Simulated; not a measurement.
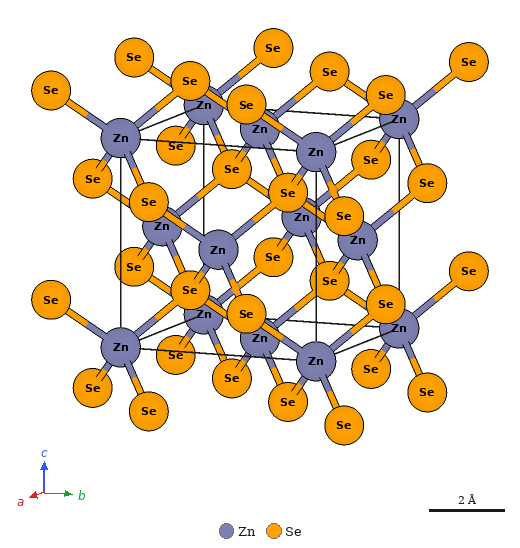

The starting point is crystalline ZnSe (built on the zincblende type) at its r2SCAN-relaxed geometry. The picture is a ball-and-stick view of the conventional cell (4 times the calculation's cell), seen slightly off an axis. Lengths and directions refer to the drawn axes.

All numbers below come from DFT, r2SCAN, plane waves, PAW. (plane-wave cutoff 500 eV; k-point mesh 8 × 8 × 8; occupations fixed; no spin polarisation)

Change: All lengths are scaled by −1.0 % (volume −3.0 %). The atoms were relaxed with r2SCAN under that strain, and this is a single point on that geometry.

Q: Predict the response.

A: Energy change: +4.4 meV per atom. The pressure goes from 0.0 to 2.1 GPa. All forces vanish by symmetry. Near-neighbour distances before and after: Se–Zn 2.453 → 2.428 Å. The space group stays F-43m (No. 216).

Cost: of two timed runs behind this (r2SCAN single point; inputs of 2 atoms), the shorter took 2.4 s of wall time and the longer 2.5 s, on 2 threads of AMD EPYC 7R13 (Zen 3). The hosts were shared with other jobs. The program was a development build.
